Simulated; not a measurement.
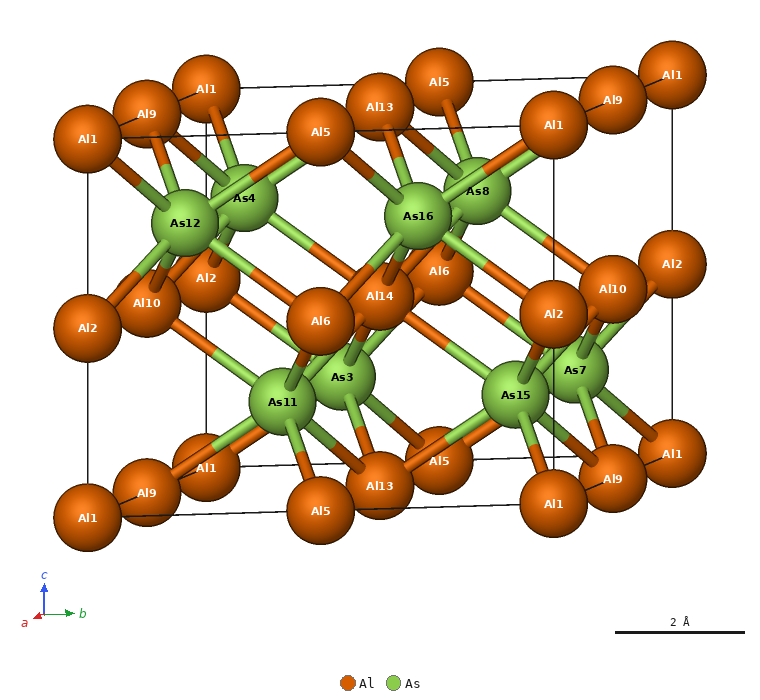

*The input geometry (ball-and-stick view of the cell of the calculation, seen slightly off an axis; atoms are numbered from 1 in the order of the input). An atom can appear more than once, as a periodic image.*

# Run report: AlAs, molecular dynamics (part 1 of 3)

The run: molecular dynamics of AlAs (P6₃/mmc, 16 atoms in the cell). Method and program: DFT, PBE, plane waves, PAW, no spin polarisation.

The structure was built on a prototype by a generator. The geometry comes from this level: r2SCAN. It belongs to a series of runs on one base structure; here: npt_langevin at 800 K. Figures and captions count atoms from 1; the log counts them from 0 in places.

Input file
```yaml
crystal:
  lattice:
    - [7.5159417885, 1.0e-10, 0.0]
    - [-3.7579708943, 6.5089965222, 0.0]
    - [0.0, 0.0, 5.9068880362]
  atoms:
    - { symbol: Al, position: [0.0, 0.0, 0.0] }
    - { symbol: Al, position: [0.0, 0.0, 0.5] }
    - { symbol: As, position: [0.1666666667, 0.3333333333, 0.25] }
    - { symbol: As, position: [0.3333333333, 0.1666666667, 0.75] }
    - { symbol: Al, position: [0.0, 0.5, 0.0] }
    - { symbol: Al, position: [0.0, 0.5, 0.5] }
    - { symbol: As, position: [0.1666666667, 0.8333333333, 0.25] }
    - { symbol: As, position: [0.3333333333, 0.6666666667, 0.75] }
    - { symbol: Al, position: [0.5, 0.0, 0.0] }
    - { symbol: Al, position: [0.5, 0.0, 0.5] }
    - { symbol: As, position: [0.6666666667, 0.3333333333, 0.25] }
    - { symbol: As, position: [0.8333333333, 0.1666666667, 0.75] }
    - { symbol: Al, position: [0.5, 0.5, 0.0] }
    - { symbol: Al, position: [0.5, 0.5, 0.5] }
    - { symbol: As, position: [0.6666666667, 0.8333333333, 0.25] }
    - { symbol: As, position: [0.8333333333, 0.6666666667, 0.75] }
kpoints:
  mp_grid: { grid: [3, 3, 2] }
hamiltonian:
  xc: pbe
scf:
  occupations: { method: fermi_dirac, width: 0.069 }
md:
  ensemble: npt_langevin
  temperature: 800
  timestep: 3.0
  n_steps: 30
  initial_velocities: maxwell_boltzmann
  seed: 2525
```

Run on 4 threads of Arm Neoverse V2, 24 GiB of memory available, shared host.

Launched with:
```bash
dft run input.yaml --threads 4 --pin off --max-ram 3686MiB --backend cpu --events-out ev --progress --plain --runs-dir out
```

The program's output
```
Warning: md: disabling space-group detection — thermal motion breaks the input geometry's symmetry, so no spatial operation reduces the k-mesh or symmetrises the density; time reversal is kept, so that k and −k are solved as one point where they differ and the mesh holds both, and exact exchange and, on two spinor components, a DFT+U term hold to it where the run has them: on two components no moment then forms, and a state that bears one, which a typed moment (crystal.atoms[].spin; refused beside efield: under a hybrid functional) reaches, can lie lower, under hf by electronvolts; crystal.symmetry.detect: false (a key that needs symmetry detection or time reversal refuses this as the deck is read) with time_reversal: false beside it drops time reversal too
Engine: dft, aarch64-unknown-linux-gnu
Pseudopotentials: kind: paw
Pseudopotential: Al, paw, valence charge 3, recommended cutoff 420 eV (normal), Al.paw
Pseudopotential: As, paw, valence charge 15, recommended cutoff 420 eV (normal), As.paw
Functional definition: PBE
  parameter kappa = 0.804
  parameter beta = 0.06672455060314922
  exchange = pbe_x(kappa = kappa, mu = beta*pi^2/3)
  correlation = pbe_c(beta = beta)
Crystal: 16 atoms, lattice volume = 288.972 Å³
Basis set: ecut = 420 eV (smoothed over ±3.0 %; plane waves to 437.0 eV, density to 1747.9 eV), 6027 PW (Γ), exchange–correlation on 108×108×90 points (8 copies of the dense FFT grid, shifted against one another)
Bands: 88, of which v1, the nominal top of the filled ones, is band 72 counted from 1 (71 counted from 0)
Symmetry: 1 space group operations
k-points: 10 of 18 (time reversal used)
Non-local potential: Al, projectors of the file, l = 0: 2, l = 1: 2, l = 2: 1
Non-local potential: As, projectors of the file, l = 0: 2, l = 1: 2, l = 2: 3, l = 3: 1
PAW form: soft (Blöchl's): semilocal exchange-correlation on the pseudo side does not see the compensation charge
PAW one-centre angular grid: Al, 110 points (default); XC on 64 Gauss nodes
PAW one-centre angular grid: As, 590 points (default); XC on 64 Gauss nodes
Initial density: superposition of atomic densities (neutral atoms: chi_scale 0, normalization atom), corrected by the library's trained network
Initial wavefunctions: pseudopotential atomic-orbital guess
Functional: x = pbe(κ = 0.804, μ = 0.2195149727645171), c = pbe(β = 0.06672455060314922)
SCF iter   1: F=—  HF=-43152.985966 eV  |F-HF|=—  |Δ(HF+E_count)|=         —  Δρ=3.17e-3  dr2=2.64e-2  ethr=1.77e-3  ⟨swp⟩=6.7  Hψ=3528  notcnv=0  defer=3
preconditioner: auto → Kerker (q_TF=auto, 2.429 Å⁻¹)  [metal: Δε(μ)=0.129 eV  Ē_g=8.437 eV  σ=0.069 eV  W_gap=0.43  n_scr=70 (ndim 8)  ℏωp=17.5 eV  f_vac=0.000  D(μ)=5.99/eV (n_scr^D=32)]
SCF iter   2: F=—  HF=-43152.980590 eV  |F-HF|=—  |Δ(HF+E_count)|=   5.38e-3  Δρ=1.88e-3  dr2=1.04e-2  ethr=1.83e-5  ⟨swp⟩=1.0  Hψ=1020  notcnv=0  defer=13
SCF iter   3: F=—  HF=-43152.980861 eV  |F-HF|=—  |Δ(HF+E_count)|=   2.71e-4  Δρ=3.81e-4  dr2=4.87e-4  ethr=7.26e-6  ⟨swp⟩=2.0  Hψ=1555  notcnv=0  defer=13
SCF iter   4: F=—  HF=-43152.979439 eV  |F-HF|=—  |Δ(HF+E_count)|=   1.42e-3  Δρ=2.10e-4  dr2=1.30e-4  ethr=3.38e-7  ⟨swp⟩=2.0  Hψ=1555  notcnv=0  defer=13
SCF iter   5: F=—  HF=-43152.979377 eV  |F-HF|=—  |Δ(HF+E_count)|=   6.11e-5  Δρ=9.45e-5  dr2=2.95e-5  ethr=9.03e-8  ⟨swp⟩=2.0  Hψ=1555  notcnv=0  defer=13
SCF iter   6: F=—  HF=-43152.979326 eV  |F-HF|=—  |Δ(HF+E_count)|=   5.13e-5  Δρ=3.07e-5  dr2=3.04e-6  ethr=2.05e-8  ⟨swp⟩=2.0  Hψ=1555  notcnv=0  defer=13
SCF iter   7: F=—  HF=-43152.979438 eV  |F-HF|=—  |Δ(HF+E_count)|=   1.12e-4  Δρ=6.74e-6  dr2=1.89e-7  ethr=2.11e-9  ⟨swp⟩=2.0  Hψ=1555  notcnv=0  defer=13
SCF iter   8: F=—  HF=-43152.979438 eV  |F-HF|=—  |Δ(HF+E_count)|=   8.80e-9  Δρ=2.31e-6  dr2=2.70e-8  ethr=1.31e-10  ⟨swp⟩=2.0  Hψ=1556  notcnv=0  defer=13
SCF iter   9: F=-43152.979438 eV  HF=-43152.979438 eV  |F-HF|=3.57e-10  |Δ(HF+E_count)|=   2.95e-8  Δρ=7.98e-7  dr2=1.66e-9  ethr=1.11e-11  ⟨swp⟩=4.0  Hψ=3084  notcnv=0
SCF 1 converged in 9 iterations: F = -43152.979438 eV  dr2 = 1.66e-9
  greatest PAW one-centre occupation: 0.999 electrons in one spin orbital (limit 2), on the As atom at site 14 (counted from 0), in its partial waves of l = 2
md step     0: t =     0.00 fs  T =   750.0 K  F+E_penalty+E_count = -43152.97943842 eV  E_kin = 1.551120 eV  conserved = -43151.81894772 eV  P_inst = 3.2594 GPa  V = 288.9723 Å³  selection 1  (9 SCF iters)
Crystal: 16 atoms, lattice volume = 288.982 Å³
Initial density: handed on by an earlier stage of this run
Initial wavefunctions: those handed on with the density
iter 1 solved again at ethr=5.11e-6 eV; its pass at ethr=3.10e-3 eV (dr2=7.36e-3 eV) is discarded
SCF iter   1: F=—  HF=-43152.963680 eV  |F-HF|=—  |Δ(HF+E_count)|=         —  Δρ=1.39e-3  dr2=7.44e-3  ethr=5.11e-6  ⟨swp⟩=3.7  Hψ=4976  notcnv=0  defer=1
preconditioner: auto → Kerker (q_TF=auto, 2.429 Å⁻¹)  [metal: Δε(μ)=0.092 eV  Ē_g=8.446 eV  σ=0.069 eV  W_gap=0.32  n_scr=70 (ndim 8)  ℏωp=17.5 eV  f_vac=0.000  D(μ)=6.04/eV (n_scr^D=32)]
SCF iter   2: F=—  HF=-43152.962850 eV  |F-HF|=—  |Δ(HF+E_count)|=   8.29e-4  Δρ=8.40e-4  dr2=2.89e-3  ethr=5.11e-6  ⟨swp⟩=1.0  Hψ=880  notcnv=0
SCF iter   3: F=—  HF=-43152.962391 eV  |F-HF|=—  |Δ(HF+E_count)|=   4.60e-4  Δρ=1.15e-4  dr2=4.70e-5  ethr=2.01e-6  ⟨swp⟩=2.0  Hψ=1398  notcnv=0
SCF iter   4: F=—  HF=-43152.962355 eV  |F-HF|=—  |Δ(HF+E_count)|=   3.59e-5  Δρ=7.26e-5  dr2=1.63e-5  ethr=3.27e-8  ⟨swp⟩=2.0  Hψ=1603  notcnv=0
SCF iter   5: F=—  HF=-43152.962443 eV  |F-HF|=—  |Δ(HF+E_count)|=   8.78e-5  Δρ=1.61e-5  dr2=2.32e-6  ethr=1.13e-8  ⟨swp⟩=2.0  Hψ=1141  notcnv=0
SCF iter   6: F=—  HF=-43152.962429 eV  |F-HF|=—  |Δ(HF+E_count)|=   1.35e-5  Δρ=6.28e-6  dr2=3.39e-7  ethr=1.61e-9  ⟨swp⟩=2.5  Hψ=1358  notcnv=0
SCF iter   7: F=—  HF=-43152.962429 eV  |F-HF|=—  |Δ(HF+E_count)|=   2.96e-8  Δρ=2.86e-6  dr2=6.27e-8  ethr=2.36e-10  ⟨swp⟩=2.0  Hψ=1603  notcnv=0
SCF iter   8: F=-43152.962429 eV  HF=-43152.962429 eV  |F-HF|=5.50e-9  |Δ(HF+E_count)|=   4.76e-8  Δρ=1.44e-6  dr2=1.27e-8  ethr=1.11e-11  ⟨swp⟩=4.0  Hψ=3089  notcnv=0
SCF 2 converged in 8 iterations: F = -43152.962429 eV  dr2 = 1.27e-8
  greatest PAW one-centre occupation: 0.999 electrons in one spin orbital (limit 2), on the As atom at site 15 (counted from 0), in its partial waves of l = 2
md step     1: t =     3.00 fs  T =   814.7 K  F+E_penalty+E_count = -43152.96242906 eV  E_kin = 1.684891 eV  conserved = -43151.81988055 eV  P_inst = 3.3317 GPa  V = 288.9816 Å³  selection 1  (8 SCF iters)
[... from here on the SCF iterations and repeated set-up lines of each step are left out, up to the last step ...]
SCF 3 converged in 8 iterations: F = -43152.910987 eV  dr2 = 1.25e-8
md step     2: t =     6.00 fs  T =   755.9 K  F+E_penalty+E_count = -43152.91098742 eV  E_kin = 1.563225 eV  conserved = -43151.81958614 eV  P_inst = 3.3295 GPa  V = 289.0929 Å³  selection 1  (8 SCF iters)
SCF 4 converged in 8 iterations: F = -43152.834785 eV  dr2 = 6.19e-9
md step     3: t =     9.00 fs  T =   696.3 K  F+E_penalty+E_count = -43152.83478532 eV  E_kin = 1.440068 eV  conserved = -43151.81868218 eV  P_inst = 3.3091 GPa  V = 289.3739 Å³  selection 1  (8 SCF iters)
SCF 5 converged in 8 iterations: F = -43152.738640 eV  dr2 = 6.82e-9
md step     4: t =    12.00 fs  T =   717.2 K  F+E_penalty+E_count = -43152.73863974 eV  E_kin = 1.483283 eV  conserved = -43151.81852241 eV  P_inst = 3.3496 GPa  V = 289.7368 Å³  selection 1  (8 SCF iters)
SCF 6 converged in 6 iterations: F = -43152.625723 eV  dr2 = 1.45e-8
md step     5: t =    15.00 fs  T =   659.8 K  F+E_penalty+E_count = -43152.62572290 eV  E_kin = 1.364581 eV  conserved = -43151.81809143 eV  P_inst = 3.3188 GPa  V = 290.2049 Å³  selection 1  (6 SCF iters)
SCF 7 converged in 6 iterations: F = -43152.504904 eV  dr2 = 4.22e-9
md step     6: t =    18.00 fs  T =   638.3 K  F+E_penalty+E_count = -43152.50490445 eV  E_kin = 1.320179 eV  conserved = -43151.81778035 eV  P_inst = 3.2934 GPa  V = 290.7597 Å³  selection 1  (6 SCF iters)
SCF 8 converged in 6 iterations: F = -43152.386025 eV  dr2 = 1.38e-8
md step     7: t =    21.00 fs  T =   571.2 K  F+E_penalty+E_count = -43152.38602455 eV  E_kin = 1.181237 eV  conserved = -43151.81730790 eV  P_inst = 3.2077 GPa  V = 291.3644 Å³  selection 1  (6 SCF iters)
SCF 9 converged in 7 iterations: F = -43152.280881 eV  dr2 = 4.71e-9
md step     8: t =    24.00 fs  T =   520.9 K  F+E_penalty+E_count = -43152.28088052 eV  E_kin = 1.077294 eV  conserved = -43151.81690015 eV  P_inst = 3.0767 GPa  V = 292.0992 Å³  selection 1  (7 SCF iters)
SCF 10 converged in 7 iterations: F = -43152.199774 eV  dr2 = 4.38e-9
md step     9: t =    27.00 fs  T =   530.0 K  F+E_penalty+E_count = -43152.19977425 eV  E_kin = 1.096193 eV  conserved = -43151.81745935 eV  P_inst = 2.9142 GPa  V = 292.9837 Å³  selection 1  (7 SCF iters)
SCF 11 converged in 8 iterations: F = -43152.124976 eV  dr2 = 5.80e-9
md step    10: t =    30.00 fs  T =   572.2 K  F+E_penalty+E_count = -43152.12497617 eV  E_kin = 1.183419 eV  conserved = -43151.81779652 eV  P_inst = 2.7561 GPa  V = 293.9111 Å³  selection 1  (8 SCF iters)
SCF 12 converged in 6 iterations: F = -43152.043361 eV  dr2 = 1.18e-8
md step    11: t =    33.00 fs  T =   523.8 K  F+E_penalty+E_count = -43152.04336134 eV  E_kin = 1.083255 eV  conserved = -43151.81783789 eV  P_inst = 2.5481 GPa  V = 294.8139 Å³  selection 1  (6 SCF iters)
SCF 13 converged in 7 iterations: F = -43151.974322 eV  dr2 = 7.60e-9
md step    12: t =    36.00 fs  T =   552.7 K  F+E_penalty+E_count = -43151.97432203 eV  E_kin = 1.142973 eV  conserved = -43151.81795000 eV  P_inst = 2.3703 GPa  V = 295.7706 Å³  selection 1  (7 SCF iters)
SCF 14 converged in 7 iterations: F = -43151.927425 eV  dr2 = 5.11e-9
md step    13: t =    39.00 fs  T =   603.3 K  F+E_penalty+E_count = -43151.92742473 eV  E_kin = 1.247765 eV  conserved = -43151.81842605 eV  P_inst = 2.1550 GPa  V = 296.8270 Å³  selection 1  (7 SCF iters)
SCF 15 converged in 7 iterations: F = -43151.903481 eV  dr2 = 4.87e-9
md step    14: t =    42.00 fs  T =   565.6 K  F+E_penalty+E_count = -43151.90348136 eV  E_kin = 1.169727 eV  conserved = -43151.81793653 eV  P_inst = 1.8292 GPa  V = 297.9335 Å³  selection 1  (7 SCF iters)
SCF 16 converged in 7 iterations: F = -43151.890907 eV  dr2 = 3.22e-9
md step    15: t =    45.00 fs  T =   549.4 K  F+E_penalty+E_count = -43151.89090744 eV  E_kin = 1.136287 eV  conserved = -43151.81789075 eV  P_inst = 1.5182 GPa  V = 298.9939 Å³  selection 1  (7 SCF iters)
SCF 17 converged in 7 iterations: F = -43151.885653 eV  dr2 = 1.07e-8
md step    16: t =    48.00 fs  T =   510.0 K  F+E_penalty+E_count = -43151.88565324 eV  E_kin = 1.054664 eV  conserved = -43151.81828647 eV  P_inst = 1.2245 GPa  V = 299.9182 Å³  selection 1  (7 SCF iters)
SCF 18 converged in 7 iterations: F = -43151.891619 eV  dr2 = 6.14e-9
md step    17: t =    51.00 fs  T =   506.9 K  F+E_penalty+E_count = -43151.89161858 eV  E_kin = 1.048285 eV  conserved = -43151.81891623 eV  P_inst = 0.9572 GPa  V = 300.8032 Å³  selection 1  (7 SCF iters)
SCF 19 converged in 7 iterations: F = -43151.898299 eV  dr2 = 7.54e-9
md step    18: t =    54.00 fs  T =   554.5 K  F+E_penalty+E_count = -43151.89829905 eV  E_kin = 1.146800 eV  conserved = -43151.81901410 eV  P_inst = 0.7086 GPa  V = 301.7626 Å³  selection 1  (7 SCF iters)
SCF 20 converged in 7 iterations: F = -43151.901261 eV  dr2 = 5.31e-9
md step    19: t =    57.00 fs  T =   547.6 K  F+E_penalty+E_count = -43151.90126066 eV  E_kin = 1.132580 eV  conserved = -43151.81908572 eV  P_inst = 0.4162 GPa  V = 302.7584 Å³  selection 1  (7 SCF iters)
SCF 21 converged in 8 iterations: F = -43151.893022 eV  dr2 = 9.85e-9
md step    20: t =    60.00 fs  T =   493.1 K  F+E_penalty+E_count = -43151.89302205 eV  E_kin = 1.019863 eV  conserved = -43151.81914855 eV  P_inst = 0.0945 GPa  V = 303.7623 Å³  selection 1  (8 SCF iters)
SCF 22 converged in 7 iterations: F = -43151.867102 eV  dr2 = 7.70e-9
md step    21: t =    63.00 fs  T =   459.0 K  F+E_penalty+E_count = -43151.86710172 eV  E_kin = 0.949242 eV  conserved = -43151.81879924 eV  P_inst = -0.1451 GPa  V = 304.6208 Å³  selection 1  (7 SCF iters)
SCF 23 converged in 7 iterations: F = -43151.825610 eV  dr2 = 3.65e-9
md step    22: t =    66.00 fs  T =   500.6 K  F+E_penalty+E_count = -43151.82561006 eV  E_kin = 1.035352 eV  conserved = -43151.81885542 eV  P_inst = -0.2611 GPa  V = 305.3696 Å³  selection 1  (7 SCF iters)
SCF 24 converged in 6 iterations: F = -43151.773588 eV  dr2 = 1.25e-8
md step    23: t =    69.00 fs  T =   522.2 K  F+E_penalty+E_count = -43151.77358781 eV  E_kin = 1.079908 eV  conserved = -43151.81893082 eV  P_inst = -0.3398 GPa  V = 306.0342 Å³  selection 1  (6 SCF iters)
SCF 25 converged in 6 iterations: F = -43151.719327 eV  dr2 = 9.84e-9
md step    24: t =    72.00 fs  T =   532.0 K  F+E_penalty+E_count = -43151.71932663 eV  E_kin = 1.100353 eV  conserved = -43151.81867597 eV  P_inst = -0.4172 GPa  V = 306.7206 Å³  selection 1  (6 SCF iters)
SCF 26 converged in 8 iterations: F = -43151.662967 eV  dr2 = 1.19e-9
md step    25: t =    75.00 fs  T =   572.2 K  F+E_penalty+E_count = -43151.66296696 eV  E_kin = 1.183467 eV  conserved = -43151.81889017 eV  P_inst = -0.5011 GPa  V = 307.6072 Å³  selection 1  (8 SCF iters)
SCF 27 converged in 6 iterations: F = -43151.602362 eV  dr2 = 1.52e-8
md step    26: t =    78.00 fs  T =   563.8 K  F+E_penalty+E_count = -43151.60236167 eV  E_kin = 1.165937 eV  conserved = -43151.81894325 eV  P_inst = -0.5980 GPa  V = 308.5314 Å³  selection 1  (6 SCF iters)
SCF 28 converged in 7 iterations: F = -43151.538960 eV  dr2 = 6.08e-9
md step    27: t =    81.00 fs  T =   569.0 K  F+E_penalty+E_count = -43151.53895972 eV  E_kin = 1.176798 eV  conserved = -43151.81892909 eV  P_inst = -0.6119 GPa  V = 309.2886 Å³  selection 1  (7 SCF iters)
SCF 29 converged in 7 iterations: F = -43151.472781 eV  dr2 = 8.32e-9
md step    28: t =    84.00 fs  T =   526.4 K  F+E_penalty+E_count = -43151.47278066 eV  E_kin = 1.088698 eV  conserved = -43151.81846439 eV  P_inst = -0.6020 GPa  V = 309.8957 Å³  selection 1  (7 SCF iters)
SCF 30 converged in 7 iterations: F = -43151.413235 eV  dr2 = 8.12e-9
md step    29: t =    87.00 fs  T =   477.9 K  F+E_penalty+E_count = -43151.41323475 eV  E_kin = 0.988383 eV  conserved = -43151.81802454 eV  P_inst = -0.5970 GPa  V = 310.4552 Å³  selection 1  (7 SCF iters)
Crystal: 16 atoms, lattice volume = 310.977 Å³
iter 1 solved again at ethr=2.25e-6 eV; its pass at ethr=3.10e-3 eV (dr2=3.24e-3 eV) is discarded
SCF iter   1: F=—  HF=-43151.366488 eV  |F-HF|=—  |Δ(HF+E_count)|=         —  Δρ=1.00e-3  dr2=3.44e-3  ethr=2.25e-6  ⟨swp⟩=2.6  Hψ=4167  notcnv=0
preconditioner: auto → Kerker (q_TF=auto, 2.400 Å⁻¹)  [metal: Δε(μ)=0.157 eV  Ē_g=7.987 eV  σ=0.069 eV  W_gap=0.44  n_scr=70 (ndim 8)  ℏωp=16.8 eV  f_vac=0.000  D(μ)=2.67/eV (n_scr^D=8)]
SCF iter   2: F=—  HF=-43151.366100 eV  |F-HF|=—  |Δ(HF+E_count)|=   3.87e-4  Δρ=6.04e-4  dr2=1.42e-3  ethr=2.25e-6  ⟨swp⟩=1.0  Hψ=880  notcnv=0
SCF iter   3: F=—  HF=-43151.365855 eV  |F-HF|=—  |Δ(HF+E_count)|=   2.45e-4  Δρ=7.42e-5  dr2=1.73e-5  ethr=9.85e-7  ⟨swp⟩=2.0  Hψ=1122  notcnv=0
SCF iter   4: F=—  HF=-43151.365864 eV  |F-HF|=—  |Δ(HF+E_count)|=   8.71e-6  Δρ=4.33e-5  dr2=7.48e-6  ethr=1.20e-8  ⟨swp⟩=2.0  Hψ=1610  notcnv=0
SCF iter   5: F=—  HF=-43151.365902 eV  |F-HF|=—  |Δ(HF+E_count)|=   3.84e-5  Δρ=1.90e-5  dr2=2.07e-6  ethr=5.19e-9  ⟨swp⟩=2.1  Hψ=1178  notcnv=0
SCF iter   6: F=—  HF=-43151.365902 eV  |F-HF|=—  |Δ(HF+E_count)|=   3.36e-7  Δρ=5.27e-6  dr2=2.59e-7  ethr=1.44e-9  ⟨swp⟩=2.1  Hψ=1498  notcnv=0
SCF iter   7: F=—  HF=-43151.365902 eV  |F-HF|=—  |Δ(HF+E_count)|=   2.76e-8  Δρ=1.88e-6  dr2=3.63e-8  ethr=1.80e-10  ⟨swp⟩=2.0  Hψ=1600  notcnv=0
SCF iter   8: F=-43151.365902 eV  HF=-43151.365902 eV  |F-HF|=2.52e-9  |Δ(HF+E_count)|=   1.77e-8  Δρ=8.81e-7  dr2=5.85e-9  ethr=1.11e-11  ⟨swp⟩=4.0  Hψ=3086  notcnv=0
SCF 31 converged in 8 iterations: F = -43151.365902 eV  dr2 = 5.85e-9
md step    30: t =    90.00 fs  T =   489.3 K  F+E_penalty+E_count = -43151.36590165 eV  E_kin = 1.012039 eV  conserved = -43151.81845476 eV  P_inst = -0.5718 GPa  V = 310.9768 Å³  selection 1  (8 SCF iters)
Basis set: ecut = 420 eV, 6087 PW (Γ), exchange–correlation on 108×108×90 points (8 copies of the dense FFT grid, shifted against one another)
Initial wavefunctions: pseudopotential atomic-orbital guess (no wavefunctions were taken with the density)
iter 1 solved again at ethr=4.84e-8 eV; its pass at ethr=3.10e-3 eV (dr2=6.96e-5 eV) is discarded
SCF iter   1: F=—  HF=-43151.365984 eV  |F-HF|=—  |Δ(HF+E_count)|=         —  Δρ=2.12e-6  dr2=1.03e-8  ethr=4.84e-8  ⟨swp⟩=3.1  Hψ=5527  notcnv=0
eigensolver tolerance schedule: the retry pair's looser diagonalisation over-reported the residual by 6740.51 of it (diagonalisation noise at 0.12 of the residual, at the tolerance the schedule requests for it); recorded, not acted on — ethr = c·dr2/N_el stays at c = 1.0e-1
preconditioner: auto → Kerker (q_TF=auto, 2.400 Å⁻¹)  [metal: Δε(μ)=0.158 eV  Ē_g=7.985 eV  σ=0.069 eV  W_gap=0.44  n_scr=70 (ndim 8)  ℏωp=16.8 eV  f_vac=0.000  D(μ)=2.68/eV (n_scr^D=8)]
SCF iter   2: F=—  HF=-43151.365977 eV  |F-HF|=—  |Δ(HF+E_count)|=   6.66e-6  Δρ=1.18e-6  dr2=3.95e-9  ethr=7.17e-12  ⟨swp⟩=4.9  Hψ=2941  notcnv=0
SCF iter   3: F=-43151.365977 eV  HF=-43151.365977 eV  |F-HF|=2.33e-10  |Δ(HF+E_count)|=   3.60e-9  Δρ=6.39e-7  dr2=1.92e-9  ethr=2.74e-12  ⟨swp⟩=2.0  Hψ=2335  notcnv=0
SCF 32 converged in 3 iterations: F = -43151.365977 eV  dr2 = 1.92e-9
```

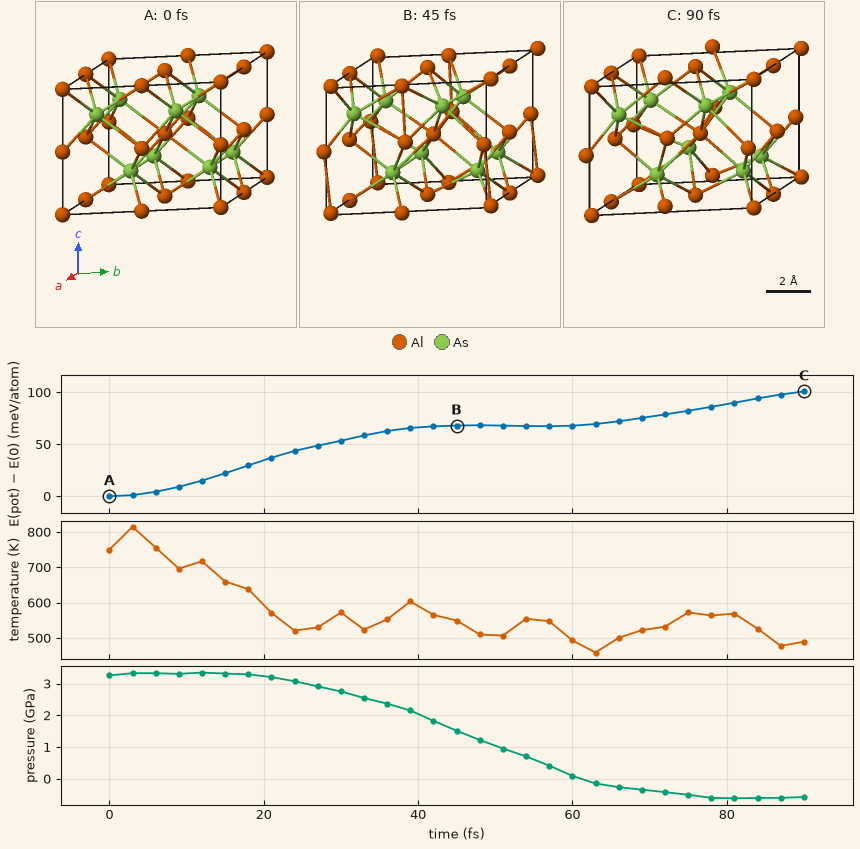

*Frames of the molecular dynamics (ball-and-stick, simulation cell, seen slightly off an axis) above the curves, on which the letters mark them.*

The trajectory kept here has 31 frames over 90 fs. The temperature starts at 750 K, ranges from 459 to 815 K and averages 523 K over the second half. The potential energy ends 100.8 meV/atom above its first value. The conserved quantity stays within 0.19 meV/atom. With the common drift removed, the root-mean-square displacement is 0.31 Å.

Timing: the PBE dynamics run behind this (16 atoms in its input) took 3.1 min (wall time) on 4 threads of Arm Neoverse V2. The machine was shared, so the time is rough. The program was a development build.
